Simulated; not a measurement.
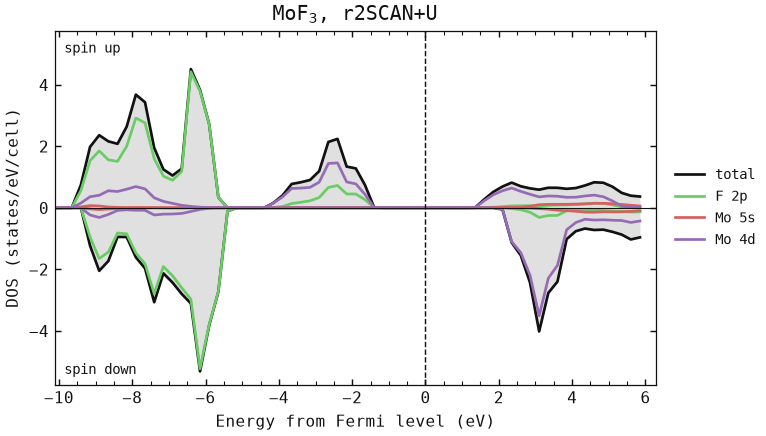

What does this figure show?

Density of states of MoF$_{3}$, space group Pm-3m, 4 atoms in the cell, a structure borrowed from another compound. Level of theory: DFT with r2SCAN, PAW plane waves, Ueff = 3.16 eV on Mo d, spin-polarised, 6×6×6 k mesh, 500 eV cutoff, Fermi-Dirac smearing of 0.1 eV. Energies are counted from the Fermi level. The partial curves are projected on Löwdin-orthogonalised atomic shells. Spin-down states are drawn negative.

There is a gap; over the k points computed it is 2.95 eV. By projected weight, the top eV of the valence band is Mo 4d (65 %) and F 2p (35 %); the bottom eV of the conduction band is Mo 4d (90 %). Both edges come from the same d shell, so this is a d–d gap. The upper group of valence states starts about 2.7 eV under the valence-band top (which lies at −1.5 eV on this axis), with a gap beneath it; it holds about 3 electrons a cell. The two spin channels differ: the cell has a net moment of 3.0 μB, with spin up in the majority.

The structure was built from a prototype or by substitution, so it need not be a known phase.

The run behind this (4 atoms in its input) took 50 s of wall time on one thread (processor not recorded). The program was a development build.
